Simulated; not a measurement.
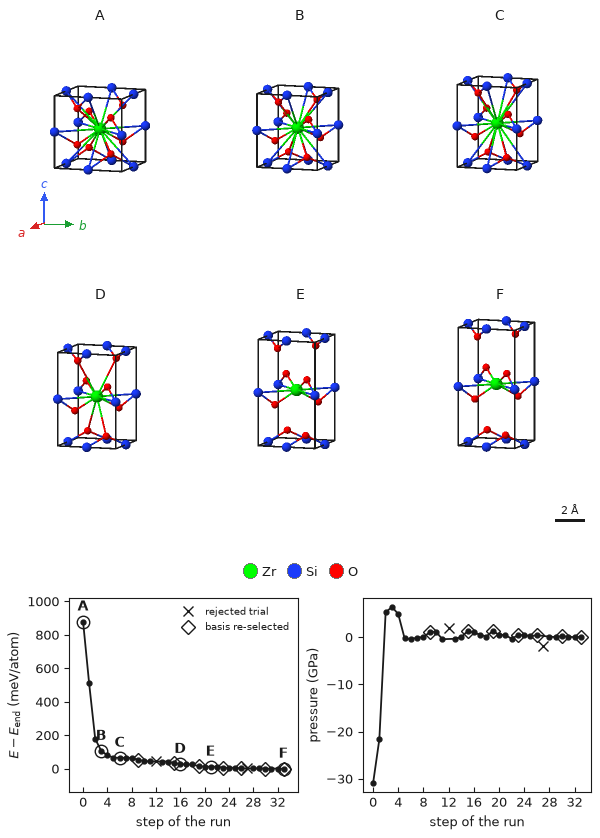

Frames of a relaxation of solid ZrSi3O8 (a generated structure, set up in P-42m) (coarse preliminary run), marked on the history of the run. Style: ball-and-stick. Shown: the cell of the calculation, slightly off an axis.

Method: DFT PBE, scalar-relativistic, plane waves, PAW. (plane-wave cutoff 420 eV; k-point mesh 4 × 4 × 4; occupations gaussian; smearing width 0.1 eV; no spin polarisation; cell and atoms relaxed; force threshold 0.04 eV/Å; at most 70 steps)

**Describe the path.**

The energy falls by 880 meV per atom in 24 accepted moves (33 points after the start). The largest force component goes from 2.2 to 0.0031 eV/Å. Pressure: −30.99 GPa at the start and 0.11 GPa at the end. The line search rejected the trial steps at points 12, 27 of the run, counted from 0. At 7 points the geometry stayed and the basis and grid were re-selected for the new cell (energy shift of 10.9 meV per atom at most each time). The largest moves relative to the cell, 0.93 Å, are those of O atoms. Si and Zr stay in place. The drawn cell changes as follows: a = b 5.086 → 4.258 Å (−16.3 %), c 5.219 → 8.506 Å (+63.0 %); the volume changes by +14.2 %. Among the contacts that change: O–Si 2.390 → 3.805 Å, O–Zr 2.390 → 3.802 Å, O–Si 2.390 → 3.612 Å, Si–Zr 3.644 → 4.756 Å. Near contacts open, among them: O–Zr (2.39 → 3.80 Å). Bond angles that change, for instance: O–Si–O 120.2° → 106.7°, Zr–O–Si 120.2° → 113.5°, O–Si–O 104.4° → 110.9°. The space group stays P-42m (No. 111). Energy changes below include the shifts from bases selected anew. From step 0 to 3: O atoms move most (0.35 Å), volume −18.6 %, energy −773 meV per atom. From step 3 to 6: O atoms move most (0.11 Å), volume +8.5 %, energy −41.1 meV per atom. From step 6 to 16: O atoms move most (0.08 Å), volume +8.0 %, energy −36.7 meV per atom. From step 16 to 21: O atoms move most (0.08 Å), volume +9.2 %, energy −16.3 meV per atom. From step 21 to 33: O atoms move most (0.09 Å), volume +9.6 %, energy −12.3 meV per atom.

Timing: the PBE cell relaxation behind this (12 atoms in its input) needed 7.1 min of wall time on one thread of Arm Neoverse V1, with a peak memory of 0.43 GiB. The command was `dft run input.yaml --threads 1 --pin off --max-ram 2560MiB --backend cpu --events-out ev --progress --plain --runs-dir out`. The host was shared, so the time is rough. The program was a development build.
